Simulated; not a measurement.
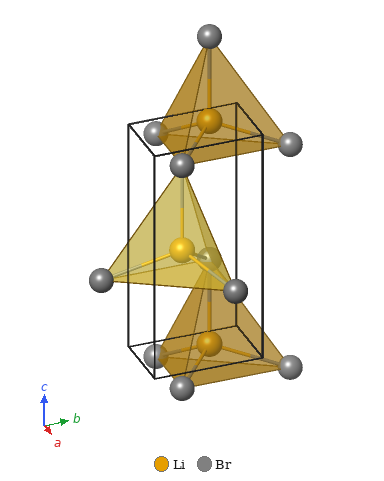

Shown here is a polyhedral view of the crystal, taken slightly off an axis. The lines enclose the conventional unit cell; boundary atoms appear with their images. Some neighbours outside the box are added.

LiBr, wurtzite, space group P6_3mc (No. 186), a = 3.910 Å, b = 3.910 Å, c = 6.288 Å, α = 90.00°, β = 90.00°, γ = 120.00°. The structure comes from a structure type filled with these elements by a generator (whether the compound takes this form wasn't checked). The cell was then strained or its atoms displaced on purpose. An electronic-structure calculation with the program was run on it.

This one geometry was computed with an electronic-structure code (DFT, plane waves, PAW) at three levels of theory: PBE, HSE06 and r2SCAN. It was relaxed with r2SCAN and then strained.

Q: How does the band gap change with the level of theory?

A: PBE: a gap of 5.50 eV, direct; r2SCAN: a gap of 6.22 eV, direct; HSE06: a gap of 6.72 eV, direct.

Q: Collect the results in a table.

A:
| level | cutoff (eV) | k-mesh of the run's cell | gap (eV) | pressure (GPa) |
| --- | --- | --- | --- | --- |
| PBE | 420 | 12×12×4 | 5.50 | 6.3 |
| HSE06 | 420 | 6×6×4 | 6.72 | 5.8 |
| r2SCAN | 500 | 12×12×4 | 6.22 | 5.8 |

Gaps are taken on the k-mesh, the band path or extra points of each run.

Wall time of the runs with 4 atoms in the input: PBE single point, 1.5 s; r2SCAN single point, 2.9 s; HSE06 single point, 26 s. They ran on 4 threads (processor not recorded). Launch command: `dft run input.yaml --threads 4 --pin off --max-ram 3686MiB --backend cpu --events-out ev --progress --plain --runs-dir out`. This isn't a like-for-like benchmark. The program was a development build.
